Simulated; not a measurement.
## Band-structure calculation, with input and output: SrHfO3

The run: band-structure calculation of SrHfO3 (Pm-3m, 5 atoms in the cell). Method and program: DFT, r2SCAN, plane waves, PAW, no spin polarisation.

The structure was built on a prototype by a generator; it need not be a known phase. The geometry comes from this level: r2SCAN (a point of a series of strains).

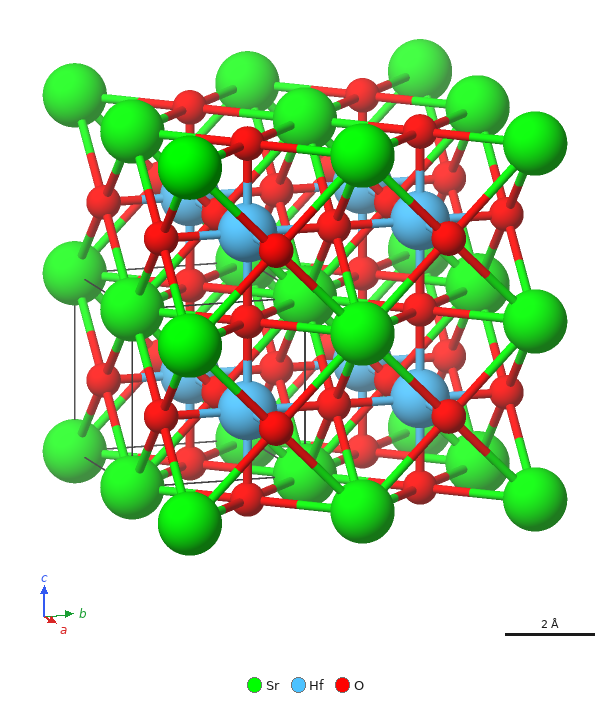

The structure (ball-and-stick view of the cell of the calculation, repeated 2 × 2 × 2, seen slightly off an axis).

**The input**
```yaml
crystal:
  lattice:
    - [4.1180616823, 0.0, 0.0]
    - [0.0, 4.1180616823, 0.0]
    - [0.0, 0.0, 4.1180616823]
  atoms:
    - { symbol: Sr, position: [0.0, 0.0, 0.0] }
    - { symbol: Hf, position: [0.5, 0.5, 0.5] }
    - { symbol: O, position: [0.5, 0.5, 0.0] }
    - { symbol: O, position: [0.5, 0.0, 0.5] }
    - { symbol: O, position: [0.0, 0.5, 0.5] }
kpoints:
  mp_grid: { grid: [6, 6, 6] }
  band_path:
    path: [[0.0, 0.0, 0.0], [0.0, 0.5, 0.0], [0.5, 0.5, 0.0], [0.5, 0.5, 0.5]]
    npoints: 1
hamiltonian:
  xc: r2scan
scf:
  occupations: { method: fixed }
  n_extra_bands: 5
output:
  forces: true
  stress: true
  eigenvalues: true
  write_density: true
  write_potential: true
  elf: true
  volumetric_format: npy
```

Command:
```bash
dft run input.yaml --threads 2 --pin off --max-ram 29491MiB --backend cpu --events-out ev --progress --plain --runs-dir out
```

**Log**
```
scf.n_extra_bands = 5 over 27 filled bands (N_el = 54.0): the run solves 32 bands
Engine: dft, x86_64-unknown-linux-gnu
Pseudopotentials: kind: paw
Pseudopotential: Sr, paw, valence charge 10, recommended cutoff 500 eV (meta_gga), Sr.paw
Pseudopotential: Hf, paw, valence charge 26, recommended cutoff 500 eV (meta_gga), Hf.paw
Pseudopotential: O, paw, valence charge 6, recommended cutoff 500 eV (meta_gga), O.paw
Functional definition: r2SCAN
  parameter k0 = 0.174
  parameter k1 = 0.065
  parameter a1 = 4.9479
  exchange = r2scan_x(k0 = k0, k1 = k1, a1 = a1)
  correlation = r2scan_c
Crystal: 5 atoms, lattice volume = 69.836 Å³
Basis set: ecut = 500 eV, 1791 PW (Γ), exchange–correlation on 128×128×128 points (64 copies of the dense FFT grid, shifted against one another)
Bands: 32, of which v1, the nominal top of the filled ones, is band 27 counted from 1 (26 counted from 0)
Symmetry: 48 space group operations
Space group: Pm-3m (ITA 221), of the structure as read, at distance tolerance 4.1e-5 Å
k-points: 20 of 216
Non-local potential: Sr, projectors of the file, l = 0: 3, l = 1: 2, l = 2: 2
Non-local potential: Hf, projectors of the file, l = 0: 3, l = 1: 2, l = 2: 2, l = 3: 3
Non-local potential: O, projectors of the file, l = 0: 2, l = 1: 2, l = 2: 1
PAW form: soft (Blöchl's): semilocal exchange-correlation on the pseudo side does not see the compensation charge
PAW frozen core: Sr, regenerated for the run's functional (the file was generated under x = pbe(κ = 0.804, μ = 0.2195149727645171), c = pbe(β = 0.06672455060314922))
PAW frozen core: Hf, regenerated for the run's functional (the file was generated under x = pbe(κ = 0.804, μ = 0.2195149727645171), c = pbe(β = 0.06672455060314922))
PAW frozen core: O, regenerated for the run's functional (the file was generated under x = pbe(κ = 0.804, μ = 0.2195149727645171), c = pbe(β = 0.06672455060314922))
PAW one-centre angular grid: Sr, 302 points (default); XC on 160 Gauss nodes
PAW one-centre angular grid: Hf, 974 points (default); XC on 160 Gauss nodes
PAW one-centre angular grid: O, 302 points (default); XC on 160 Gauss nodes
Initial density: superposition of atomic densities (neutral atoms: chi_scale 0, normalization atom), corrected by the library's trained network
Initial wavefunctions: pseudopotential atomic-orbital guess
Functional: x = r2scan, c = r2scan; τ floored in thin density (d = 2e-4 eV/Å³)
SCF iter   1: F=—  HF=-21004.097281 eV  |F-HF|=—  |Δ(HF+E_count)|=         —  Δρ=8.67e-3  dr2=5.24e-2  dr2_τ=2.41e-1  ethr=1.77e-3  ⟨swp⟩=5.5  Hψ=2376  notcnv=0  defer=44
preconditioner: auto → Resta (q_TF=auto, 2.614 Å⁻¹)  ε∞=4.0  [insulator: Δε(μ)=4.486 eV  Ē_g=18.016 eV  n_scr=18 (ndim 8)  ℏωp=31.4 eV  f_vac=0.016  ε∞_Penn≈4.0]
SCF iter   2: F=—  HF=-21004.199672 eV  |F-HF|=—  |Δ(HF+E_count)|=   1.02e-1  Δρ=4.47e-3  dr2=9.91e-3  dr2_τ=1.86e-3  ethr=9.71e-5  ⟨swp⟩=3.0  Hψ=1430  notcnv=0  defer=54
SCF iter   3: F=—  HF=-21004.198523 eV  |F-HF|=—  |Δ(HF+E_count)|=   1.15e-3  Δρ=2.80e-3  dr2=2.64e-3  dr2_τ=4.43e-4  ethr=1.83e-5  ⟨swp⟩=2.5  Hψ=1005  notcnv=0  defer=53
SCF iter   4: F=—  HF=-21004.198255 eV  |F-HF|=—  |Δ(HF+E_count)|=   2.67e-4  Δρ=6.52e-4  dr2=3.35e-4  dr2_τ=6.58e-5  ethr=4.88e-6  ⟨swp⟩=3.0  Hψ=1027  notcnv=0  defer=54
SCF iter   5: F=—  HF=-21004.198216 eV  |F-HF|=—  |Δ(HF+E_count)|=   3.91e-5  Δρ=2.27e-4  dr2=1.96e-5  dr2_τ=2.64e-6  ethr=6.21e-7  ⟨swp⟩=2.0  Hψ=1052  notcnv=0  defer=52
SCF iter   6: F=—  HF=-21004.198215 eV  |F-HF|=—  |Δ(HF+E_count)|=   1.09e-6  Δρ=6.27e-5  dr2=2.18e-6  dr2_τ=3.68e-7  ethr=3.62e-8  ⟨swp⟩=2.0  Hψ=1155  notcnv=0  defer=48
SCF iter   7: F=-21004.198215 eV  HF=-21004.198215 eV  |F-HF|=2.19e-8  |Δ(HF+E_count)|=   2.80e-7  Δρ=8.11e-6  dr2=2.69e-8  dr2_τ=7.15e-9  ethr=1.85e-10  ⟨swp⟩=16.9  Hψ=6387  notcnv=0
SCF 1 converged in 7 iterations: F = -21004.198215 eV  dr2 = 2.69e-8
  greatest PAW one-centre occupation: 0.999 electrons in one spin orbital (limit 2), on the Hf atom at site 1 (counted from 0), in its partial waves of l = 3
NSCF: frozen V_eff on 4 k-points
SCF converged after 7 iterations
Free energy (F): -21004.198215 eV
Harris-Foulkes:  -21004.198215 eV  (|F-HF|=2.19e-8)
Internal energy: -21004.198215 eV  (E = F + TS)
E sigma→0 (E₀):  -21004.198215 eV
Fermi energy:    10.594018 eV
--- Per-component energies (eV) ---
  E_band       = -161.969009
  E_kinetic    = 1198.359988
  E_local      = -8268.676067  (includes V_loc(G=0)·N_el)
  E_nonlocal   = -903.112169
  E_hartree    = 3645.761400
  E_xc         = -669.999763
  E_vxc        = -791.959778  (∫ρ·V_xc dr)
  E_paw        = -10148.755152  (= ΣΔE_a)
  E_vpaw       = 1267.436869  (= ΣTr[D̂ρ^β])
  E_aug_tail   = 0.003117  (compensation charges beyond the density's cutoff)
  E_vtau       = 44.450259  (kinetic-family band-sum trace: ∫τ·v_τ [+ j·A + Jᵃ·Aᵃ] dr)
  E_ewald      = -5857.859232
  E_core_change = 0.079663  (= ΣΔE_core)
  E_smearing   = -0.000000  (= −TS)
  E_closure    = -0.000000  (closes the sum)
  Σ components = -21004.198215   (vs F -21004.198215, Δ=0.00e0)
--- Forces (eV/Å), atoms counted from 1 ---
  atom   1  Sr    -0.00000000     0.00000000     0.00000000
  atom   2  Hf     0.00000000    -0.00000000     0.00000000
  atom   3  O      0.00000000    -0.00000000     0.00000000
  atom   4  O      0.00000000    -0.00000000     0.00000000
  atom   5  O      0.00000000     0.00000000     0.00000000
  max |Σ_I F_I| component: 6.39e-29 eV/Å
--- Stress (GPa, compression-positive) ---
        0.006958       0.000000       0.000000
       -0.000000       0.006958       0.000000
        0.000000       0.000000       0.006958
  P = ⅓ Tr σ = 0.0070 GPa (0.070 kbar)
--- Band table (eV; the first three rows and the last of 20) ---
  k-point 0: bands = ["-50.6124", "-23.7788", "-18.7681", "-18.7681", "-18.7681", "-7.3203", "-6.6733", "-6.6733", "-5.1180", "-5.1180", "-5.1180", "1.0446", "1.0446", "1.0446", "1.0964", "1.0964", "1.0964", "1.1052", "8.5434", "8.5434", "8.5434", "9.6029", "9.6029", "9.6029", "10.3772", "10.3772", "10.3772", "14.9647", "14.9647", "14.9647", "16.0282", "16.2100"]
  k-point 1: bands = ["-50.6122", "-23.7767", "-18.8122", "-18.7668", "-18.7668", "-7.3079", "-6.6677", "-6.5452", "-5.1131", "-5.1131", "-5.0184", "1.0458", "1.0458", "1.0656", "1.0958", "1.0992", "1.0992", "1.1050", "8.1697", "8.5092", "8.5092", "9.3523", "9.3523", "9.4300", "9.5968", "10.2942", "10.2942", "15.0803", "15.5973", "15.5973", "16.5251", "16.6065"]
  k-point 2: bands = ["-50.6118", "-23.7725", "-18.8981", "-18.7641", "-18.7641", "-7.3900", "-6.6563", "-6.1278", "-5.1032", "-5.1032", "-4.8424", "1.0477", "1.0477", "1.0945", "1.1045", "1.1054", "1.1054", "1.1233", "7.0919", "8.4652", "8.4652", "8.7015", "8.8736", "8.8736", "9.1213", "10.1987", "10.1987", "15.3521", "16.9320", "16.9320", "17.3127", "17.4152"]
  k-point 19: bands = ["-50.6101", "-23.7514", "-18.9325", "-18.9325", "-18.9325", "-5.8560", "-5.8560", "-5.8560", "-5.2652", "-5.2652", "-5.2652", "1.1031", "1.1187", "1.1187", "1.1187", "1.1878", "1.1878", "1.1878", "6.1454", "6.6256", "6.6256", "7.0977", "7.0977", "7.0977", "10.5940", "10.5940", "10.5940", "17.4950", "17.4950", "17.4950", "19.4147", "19.4147"]
```

**File bands.tsv**
```
# k_distance	band_0	band_1	band_2	band_3	band_4	band_5	band_6	band_7	band_8	band_9	band_10	band_11	band_12	band_13	band_14	band_15	band_16	band_17	band_18	band_19	band_20	band_21	band_22	band_23	band_24	band_25	band_26	band_27	band_28	band_29	band_30	band_31
# fermi_ev = 10.594018
# lock_threshold_ev = 1e-6
# [0, 0, 0] at k_distance = 0.000000
# [0, 0.5, 0] at k_distance = 0.762881
# [0.5, 0.5, 0] at k_distance = 1.525763
# [0.5, 0.5, 0.5] at k_distance = 2.288644
# levels_relative_to = fermi_ev
# free_energy_ev = -21004.198215
# largest_residual_norms_ev = 2.293e-3 7.469e-4 1.315e-3 1.610e-3 1.265e-3 9.105e-4 1.445e-3 2.247e-3 1.002e-3 1.335e-3 1.216e-3 8.930e-4 1.084e-3 7.195e-4 7.346e-4 9.418e-4 7.890e-4 1.349e-3 2.083e-3 2.015e-3 2.565e-3 2.156e-3 2.087e-3 2.250e-3 3.114e-3 1.610e-3 1.861e-3 1.595e-3 1.693e-3 2.250e-3 2.384e-3 3.069e-3
0.000000	-61.206450	-34.372861	-29.362126	-29.362126	-29.362126	-17.914296	-17.267326	-17.267326	-15.712063	-15.712063	-15.712063	-9.549434	-9.549434	-9.549434	-9.497583	-9.497583	-9.497583	-9.488774	-2.050649	-2.050649	-2.050649	-0.991140	-0.991140	-0.991140	-0.216791	-0.216791	-0.216791	4.370699	4.370699	4.370699	5.434158	5.615975
0.762881	-61.205666	-34.364390	-29.534027	-29.356774	-29.356774	-18.041198	-17.244593	-16.468898	-15.692240	-15.692240	-15.357608	-9.545569	-9.545569	-9.500183	-9.489763	-9.485251	-9.485251	-9.429432	-4.146283	-2.150517	-2.053578	-2.053578	-2.032881	-2.032881	-1.612728	-0.428416	-0.428416	4.924698	7.169866	7.183210	7.183210	7.245810
1.525763	-61.204884	-34.353807	-29.533217	-29.533217	-29.351715	-17.476594	-16.820305	-16.820305	-15.663686	-15.401383	-15.401383	-9.538105	-9.488943	-9.488141	-9.488141	-9.474655	-9.409982	-9.409982	-4.339013	-4.143590	-3.984445	-2.417322	-2.417322	-1.410174	-1.410174	-0.914932	-0.068149	7.112097	7.112097	7.421652	7.625540	8.925657
2.288644	-61.204109	-34.345375	-29.526484	-29.526484	-29.526484	-16.450028	-16.450028	-16.450028	-15.859219	-15.859219	-15.859219	-9.490935	-9.475303	-9.475303	-9.475303	-9.406206	-9.406206	-9.406206	-4.448646	-3.968406	-3.968406	-3.496276	-3.496276	-3.496276	0.000000	0.000000	0.000000	6.901011	6.901011	6.901011	8.820650	8.820650
```

**File rho_z.tsv**
```
# z_ang	rho[e/angstrom^3]
# format = dft-planar-average/11
# lattice	4.118061682	0.000000000	0.000000000
# lattice	0.000000000	4.118061682	0.000000000
# lattice	0.000000000	0.000000000	4.118061682
# sites	5
# site	38	0.000000000	0.000000000	0.000000000
# site	72	2.059030841	2.059030841	2.059030841
# site	8	2.059030841	2.059030841	0.000000000
# site	8	2.059030841	0.000000000	2.059030841
# site	8	0.000000000	2.059030841	2.059030841
0.000000	7.816637e-1
0.128689	7.579430e-1
0.257379	6.857448e-1
0.386068	5.725580e-1
0.514758	4.432060e-1
0.643447	3.264991e-1
0.772137	2.391005e-1
0.900826	1.874389e-1
1.029515	1.755938e-1
1.158205	2.117565e-1
1.286894	3.169933e-1
1.415584	5.245620e-1
1.544273	8.685410e-1
1.672963	1.342730e0
1.801652	1.857973e0
1.930341	2.262445e0
2.059031	2.415896e0
2.187720	2.262445e0
2.316410	1.857973e0
2.445099	1.342730e0
2.573789	8.685410e-1
2.702478	5.245620e-1
2.831167	3.169933e-1
2.959857	2.117565e-1
3.088546	1.755938e-1
3.217236	1.874389e-1
3.345925	2.391005e-1
3.474615	3.264991e-1
3.603304	4.432060e-1
3.731993	5.725580e-1
3.860683	6.857448e-1
3.989372	7.579430e-1
```

**File v_z.tsv**
```
# z_ang	v_es[eV]	v_tot[eV]
# format = dft-planar-average/11
# xc	r2scan
# density_cutoff_ev	2000
# datasets	Sr=:simpson_from_first_knot:soft:shift=0	Hf=:simpson_from_first_knot:soft:shift=0	O=:simpson_from_first_knot:soft:shift=0
# lattice	4.118061682	0.000000000	0.000000000
# lattice	0.000000000	4.118061682	0.000000000
# lattice	0.000000000	0.000000000	4.118061682
# sites	5
# site	38	0.000000000	0.000000000	0.000000000
# site	72	2.059030841	2.059030841	2.059030841
# site	8	2.059030841	2.059030841	0.000000000
# site	8	2.059030841	0.000000000	2.059030841
# site	8	0.000000000	2.059030841	2.059030841
0.000000	-2.946924e0	-1.544643e1
0.128689	-2.201712e0	-1.460257e1
0.257379	-1.297998e-1	-1.220167e1
0.386068	2.794552e0	-8.646018e0
0.514758	5.990853e0	-4.640383e0
0.643447	8.811813e0	-9.014535e-1
0.772137	1.058505e1	1.753929e0
0.900826	1.134988e1	3.075128e0
1.029515	1.152470e1	3.294531e0
1.158205	1.117309e1	2.534279e0
1.286894	1.037306e1	7.862079e-1
1.415584	8.743758e0	-2.236428e0
1.544273	6.312235e0	-6.087826e0
1.672963	3.992806e0	-9.786614e0
1.801652	2.139314e0	-1.275886e1
1.930341	9.081599e-1	-1.464122e1
2.059031	4.750420e-1	-1.528095e1
2.187720	9.081599e-1	-1.464122e1
2.316410	2.139314e0	-1.275886e1
2.445099	3.992806e0	-9.786614e0
2.573789	6.312235e0	-6.087826e0
2.702478	8.743758e0	-2.236428e0
2.831167	1.037306e1	7.862079e-1
2.959857	1.117309e1	2.534279e0
3.088546	1.152470e1	3.294531e0
3.217236	1.134988e1	3.075128e0
3.345925	1.058505e1	1.753929e0
3.474615	8.811813e0	-9.014535e-1
3.603304	5.990853e0	-4.640383e0
3.731993	2.794552e0	-8.646018e0
3.860683	-1.297998e-1	-1.220167e1
3.989372	-2.201712e0	-1.460257e1
```

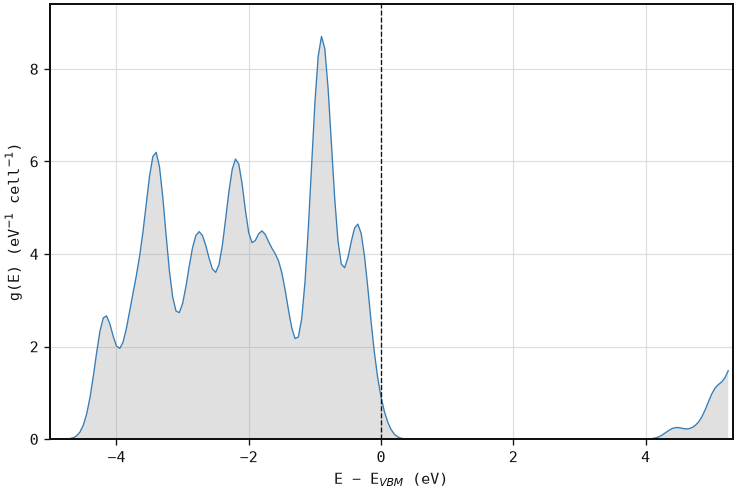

Density of states (the curve is built from the levels of the k mesh with Gaussians 0.3 eV wide, which also blur the band edges), with energies from the valence-band top. There is a gap of 4.37 eV on the k-point mesh. Small ripples come from the finite k-point mesh.

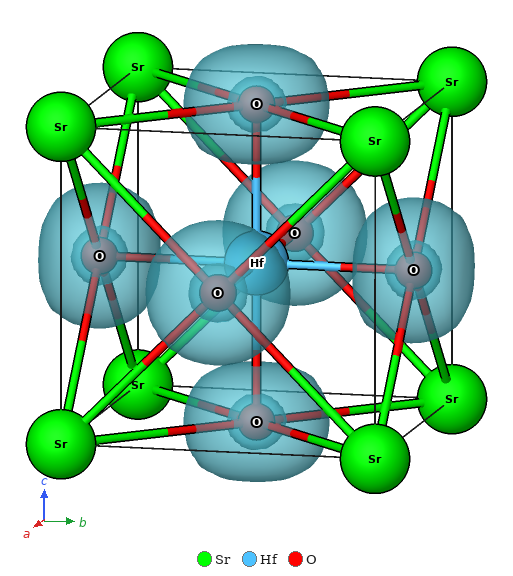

Isosurface of the ELF at 0.7 (cyan), seen slightly off an axis. Core shells and regions of very low density are left out. Sticks mark near contacts. The outline is the cell set on symmetry axes. Values along the shortest contacts: Hf–O (2.06 Å): the ELF peaks at about 0.85 in the valence shell of O, 0.6 Å from its nucleus, and drops to about 0.15 between the two atoms. Sr–O (2.91 Å): the ELF is about 0.05 at the midpoint, which marks a closed-shell, largely ionic contact. In a PAW calculation such maps are meaningful between the atoms, not at the nuclei.

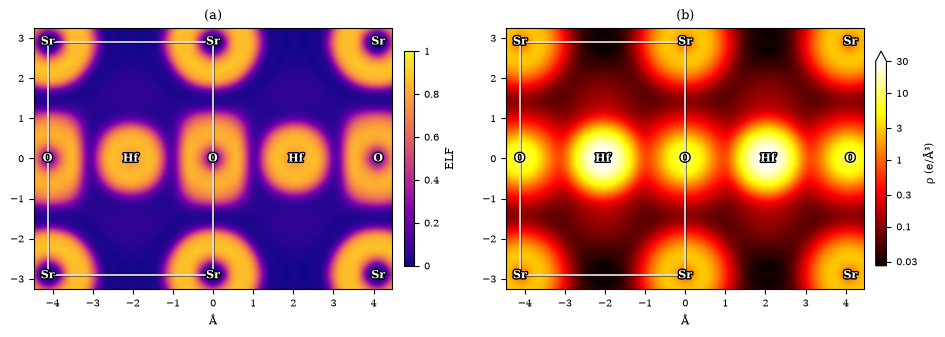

(a) electron localisation function; (b) valence electron density on the (110) plane of the conventional cell. Hf–O (2.06 Å): ρ at the midpoint is about 0.81 e/Å³; the ELF peaks at about 0.85 in the valence shell of O, 0.6 Å from its nucleus, and drops to about 0.15 between the two atoms. Sr–O (2.91 Å): ρ is about 0.11 e/Å³ halfway; the ELF is about 0.05 at the midpoint (ionic bonding with no shared pair). Away from the nuclei the density in this plane falls to 0.03 e/Å³ at its lowest. The strong features right at Sr and Hf lie inside the PAW spheres (semicore, d or f shells) and say nothing about bonding.

**Key numbers**

| quantity | value |
| --- | --- |
| outcome | converged |
| space group (tolerance 0.01 Å) | Pm-3m (221) |
| electrons treated | 54 |
| free energy | −21004.1982 eV |
| Fermi energy | 10.594 eV |
| gap on the k-point mesh | 4.37 eV |
| pressure | 0.01 GPa |
| largest force (length of the vector) | under 0.001 eV/Å |
| hardware | 2 threads of AMD EPYC (Zen 3), 1656 GiB of memory available, shared host |
| wall time | 3.3 s (CPU time 6.1 s) |
| peak memory | 0.67 GiB |

**Remarks**

Spin–orbit coupling is left out, which matters for Hf.
